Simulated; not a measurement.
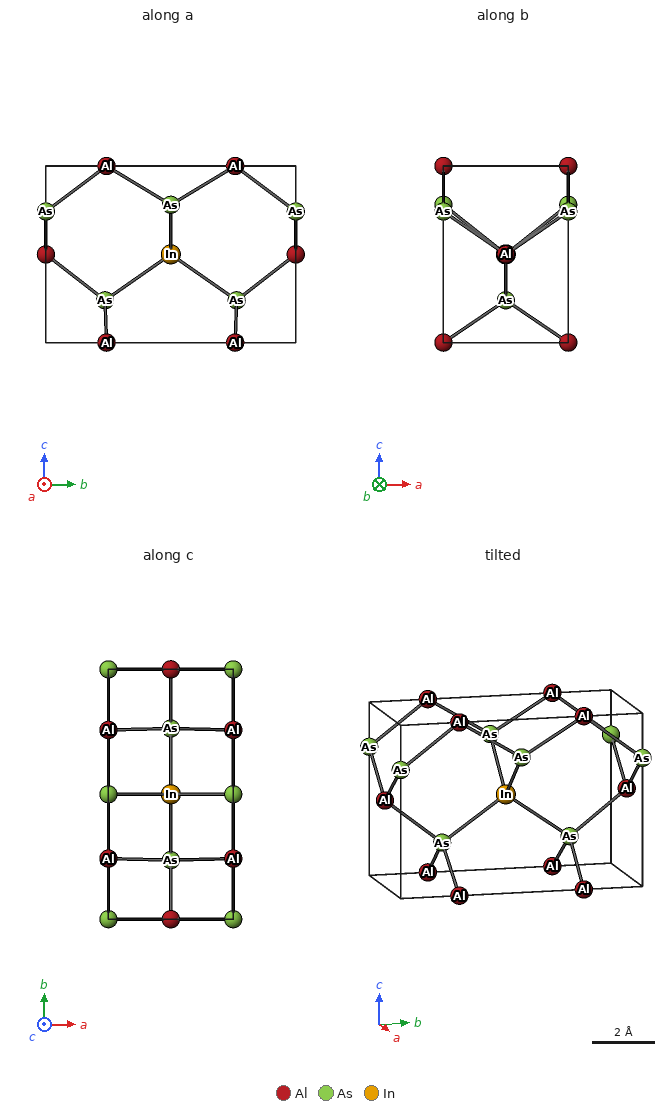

Structure drawing (ball-and-stick), viewed along the a axis, along the b axis, along the c axis and slightly off an axis. The outline marks the conventional unit cell.

Lattice parameters: a = 4.085 Å, b = 8.177 Å, c = 5.779 Å, α = 90.00°, β = 90.00°, γ = 90.00°. Put a along x and b in the xy plane.

Transcribe the picture into a POSCAR file, with free fractional coordinates to two decimals.

```
Al As In
1.0
     4.085    0.000    0.000
     0.000    8.177    0.000
     0.000    0.000    5.779
Al As In
3 4 1
Direct
  0.00 0.76 0.00
  0.50 0.00 0.50
  0.00 0.24 0.00
  0.50 0.76 0.24
  0.00 0.00 0.74
  0.50 0.24 0.24
  0.00 0.50 0.78
  0.50 0.50 0.50
```

Origin of the cell: a structure type filled with these elements by a generator (whether the compound takes this form wasn't checked). Earlier steps of the study may have refined or changed the cell and positions. It was run through an electronic-structure code as a DFT input.

Timing: the r2SCAN single point behind this (8 atoms in its input) took 22 s on 4 threads of Arm Neoverse V1, with a peak memory of 0.95 GiB. The host was shared with other jobs. The program was a development build.
